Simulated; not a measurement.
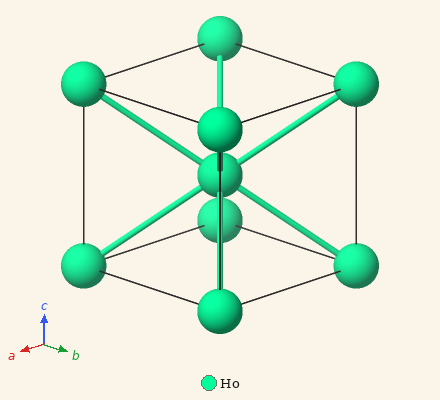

Ho (Im-3m, No. 229): the geometry given to an electronic-structure calculation, possibly off equilibrium; the starting structure was generated, so it need not be a known form of this composition.

```cif
data_structure
_symmetry_space_group_name_H-M 'P 1'
_symmetry_Int_Tables_number 1
_cell_length_a 3.9661
_cell_length_b 3.9661
_cell_length_c 3.9661
_cell_angle_alpha 90.000
_cell_angle_beta 90.000
_cell_angle_gamma 90.000
_cell_volume 62.38
loop_
_atom_site_label
_atom_site_type_symbol
_atom_site_fract_x
_atom_site_fract_y
_atom_site_fract_z
_atom_site_occupancy
Ho1 Ho 0.00000 0.00000 0.00000 1
Ho2 Ho 0.50000 0.50000 0.50000 1
```

What will a Z-contrast image along [221] show? The image is simulated as a sum over atoms of Z^1.7, blurred by a 0.57 Å probe (no channelling). The probe carries 25 % of its weight in a tail 2.5 times as wide. The speckle of an amorphous layer was added.

Answer. The columns repeat on a rectangular net of 0.93 × 2.80 Å (plane group p2mm). All columns are alike (Ho). The shortest distance between visible columns is 0.93 Å in projection. Along the beam the structure repeats every 11.90 Å (by the cell; the image doesn't show it).

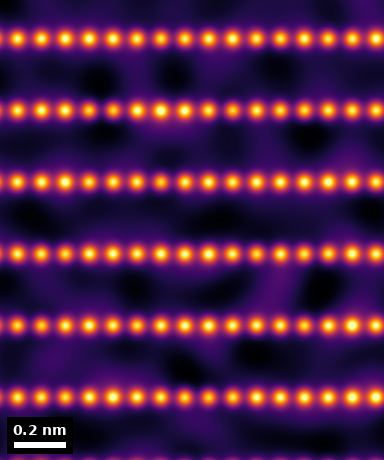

The simulated image.

Cost: the PBE single point behind this took 10 s (wall time) on 4 threads (processor not recorded). The program was a development build.
